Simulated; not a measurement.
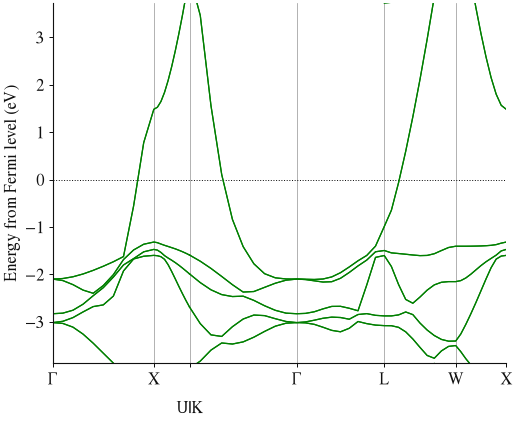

Band structure. Energies are counted from the Fermi level.

> Which system does the plot belong to?
A. Cu, space group Fm-3m, 1 atom in the cell, fcc type; PBE+SOC
B. Si, space group Fd-3m (No. 227), 2 atoms in the cell, diamond type; r2SCAN
C. Rb, space group Fm-3m, 1 atom in the cell, fcc type; HSE06

A. A metal: 2 spinor bands cross the Fermi level along this path (the two partners of a degenerate pair count as two). Bands cross the Fermi level on Γ–X, K–Γ and L–W, and not on X–U, Γ–L and W–X. At X the nearest levels lie 1.32 eV below and 1.48 eV above the Fermi level. A face-centred cubic lattice: the path Γ–X–U|K–Γ–L–W–X runs through the special points of its Brillouin zone.

DFT PBE, spin-orbit coupling, plane waves, PAW, 20×20×20 k mesh, 420 eV cutoff, Gaussian smearing of 0.05 eV.

Wall times: PBE single point with spin-orbit coupling, 20 s on 4 threads; r2SCAN single point (2 atoms), 23 s on 2 threads; HSE06 single point, 2 min on 4 threads. The processor wasn't recorded. Each time covers all that its run computed. The program was a development build.
